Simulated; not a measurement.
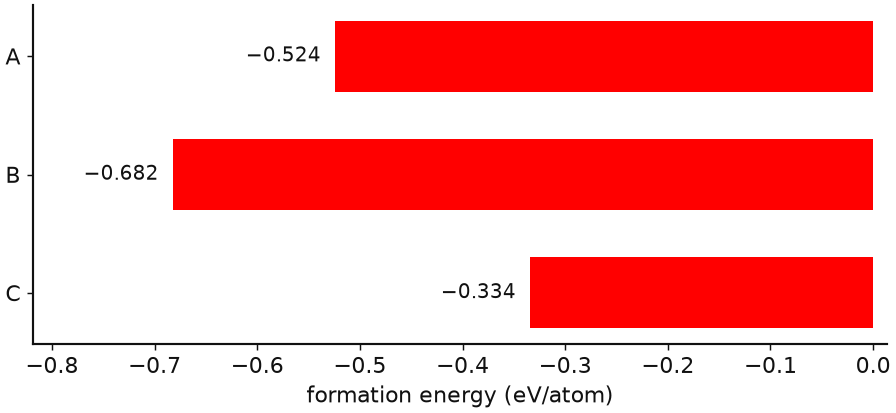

The picture above shows the formation energy of each starting structure type for ZrSe₃. The labels are replaced by letters. In alphabetical order the cases are: A15 type; ReO3 type; TiAl3 (D0_22).

Computed with an electronic-structure code: a formula put on the sites of a structure type, uncorrected energy per atom over the elements' standard states (H N O F Cl as gases), plane-wave PAW DFT, cell and atoms relaxed at 0 K and 0 GPa, spin start parallel or as listed, metals to 4 meV/atom. Level: PBE, no spin polarisation.

wave cutoff 420 eV.

The names give the starting types; a cell can relax into another structure.

**Which letter stands for which starting structure type?**

A: ReO3 type (−0.524 eV/atom); B: A15 type (−0.682 eV/atom); C: TiAl3 (D0_22) (−0.334 eV/atom).

Caveats: no spin polarisation, a magnetic state may lie lower.

Timing: 3 timed runs behind this (PBE cell relaxation; inputs of 4 to 8 atoms) took 29 s to 2.4 min of wall time each, on one thread of Intel Xeon 6975P-C (Granite Rapids). The hosts were shared, and the program was a development build.
